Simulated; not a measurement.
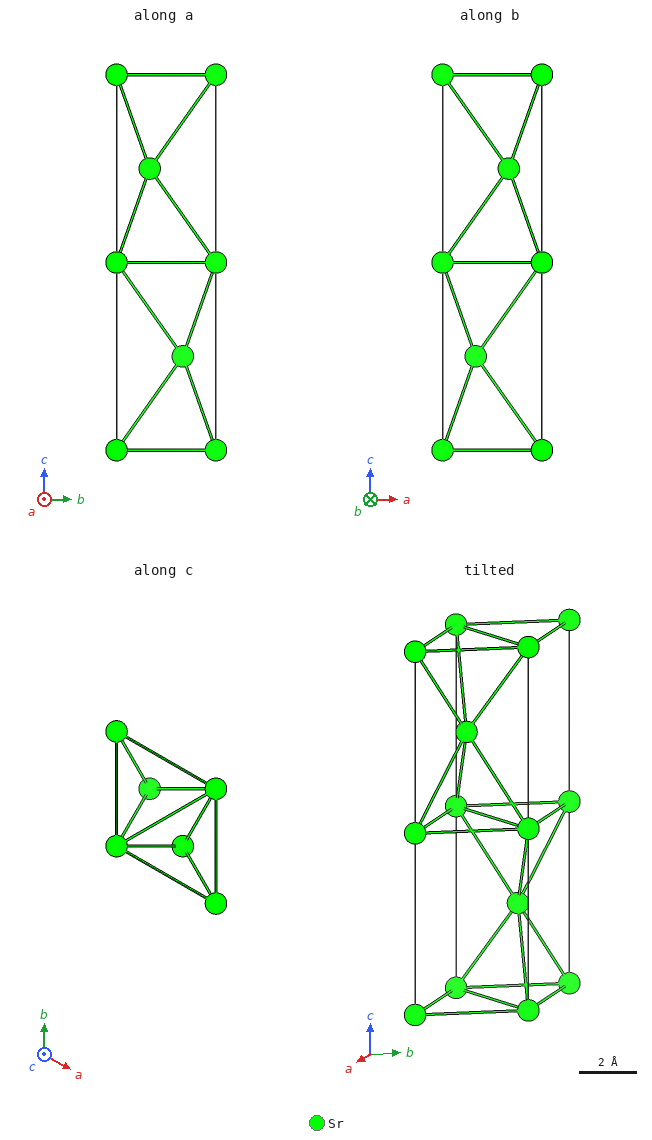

Ball-and-stick drawing of the structure, looking along the a axis, along the b axis, along the c axis and slightly off an axis. Thin lines show the conventional unit cell, with boundary atoms drawn in all their periodic places.

Lattice parameters: a = 4.092 Å, b = 4.092 Å, c = 13.390 Å, α = 90.00°, β = 90.00°, γ = 120.00°.

Question: Express the structure as a table of Wyckoff sites.

Answer: Space group P6_3/mmc (No. 194).
```csv
atom,site,x,y,z
Sr,2a,0.0000,0.0000,0.0000
Sr,2c,0.3333,0.6667,0.2500
```

Its origin is a structure type filled with this element by a generator (whether the element takes this form wasn't checked). Earlier steps of the study may have refined or changed the cell and positions. A calculation with the program used it as input.

Timing: the PBE equation of state behind this (4 atoms in its input) needed 12 s (wall time) on one thread (processor not recorded). The program was a development build.
